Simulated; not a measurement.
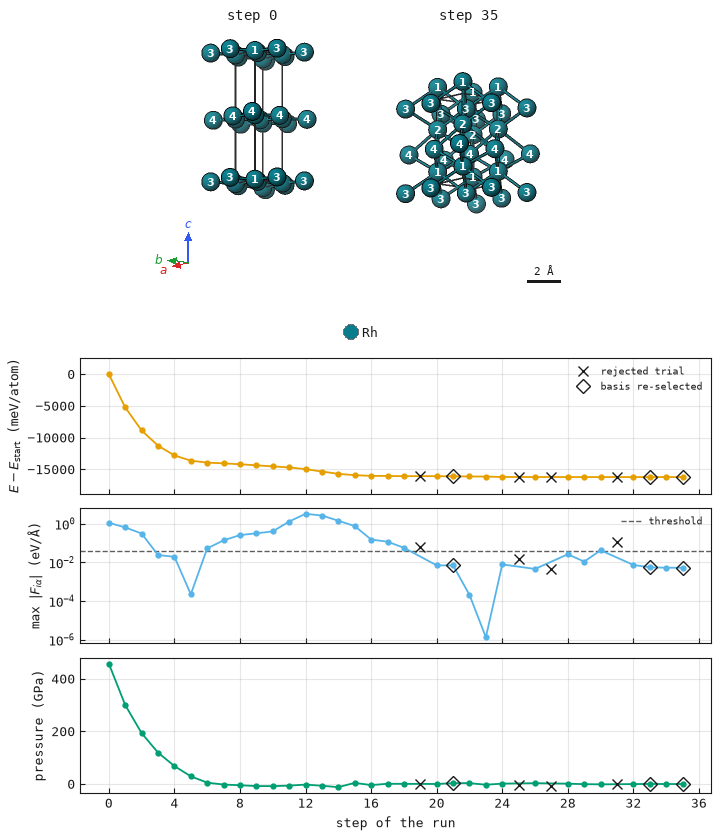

First and last geometry of a relaxation of a crystal of Rh (built on the C_186 type) (coarse preliminary run), with the history of the run. The picture is a ball-and-stick view of the cell of the calculation, seen from a free direction.

Case: C type (P6_3mc, No. 186).

The calculation used DFT PBE, scalar-relativistic, plane waves, PAW.

The input:
```yaml
crystal:
  lattice:
    - [2.9330569415, 0.0, 0.0]
    - [-1.4665284708, 2.5401018221, 0.0]
    - [0.0, 0.0, 8.0629417913]
  atoms:
    - { symbol: Rh, position: [0.0, 0.0, 0.0] }
    - { symbol: Rh, position: [0.0, 0.0, 0.5] }
    - { symbol: Rh, position: [0.3333333333, 0.6666666667, 0.005] }
    - { symbol: Rh, position: [0.6666666667, 0.3333333333, 0.505] }
basis:
  ecutwfc: 420
kpoints:
  mp_grid: { grid: [6, 6, 2] }
hamiltonian:
  xc: pbe
scf:
  occupations: { method: gaussian, width: 0.1 }
  lower_state_search: "off"
output:
  forces: true
  stress: true
  eigenvalues: true
relax:
  adjacent_minimum: "off"
  f_tol: 0.04
  max_steps: 70
  cell: { stress_tol: 0.4 }
```

Question: Did the run converge, and what did it change?

Answer: It converged. The largest moves relative to the cell, 0.74 Å, are those of Rh1, Rh2, Rh3 and Rh4. Rh2 goes along +c. Cell: a = b 2.933 → 3.797 Å (+29.5 %), c 8.063 → 5.297 Å (−34.3 %). Volume +10.1 %. Some distances before and after: Rh1–Rh4 4.410 → 2.495 Å, Rh1–Rh2 4.031 → 2.649 Å, Rh1–Rh3 1.694 → 2.633 Å. New near contacts form: Rh1–Rh2 (4.03 → 2.65 Å), Rh1–Rh4 (4.41 → 2.49 Å), Rh2–Rh3 (4.41 → 2.49 Å). Bond angles that change, for instance: Rh3–Rh1–Rh3 119.9° → 92.3°. The space group stays P6_3mc (No. 186). Over 28 accepted moves (35 points after the start) the energy falls by 16213 meV per atom. The largest force component goes from 1.1 to 0.0053 eV/Å. Pressure: 457.32 GPa at the start and 0.00 GPa at the end. The line search rejected the trial steps at points 19, 25, 27, 31 of the run, counted from 0. The SCF was repeated 3 times at an unchanged geometry on a basis and grid sized afresh for the cell, which shifted the energy by 33.7 meV per atom at most.

Limits of the set-up: the k-point mesh may be coarse for a cell with partly filled bands.

Time and hardware: the PBE cell relaxation behind this (4 atoms in its input) needed 2.4 min of wall time on one thread (processor not recorded). The program was a development build.
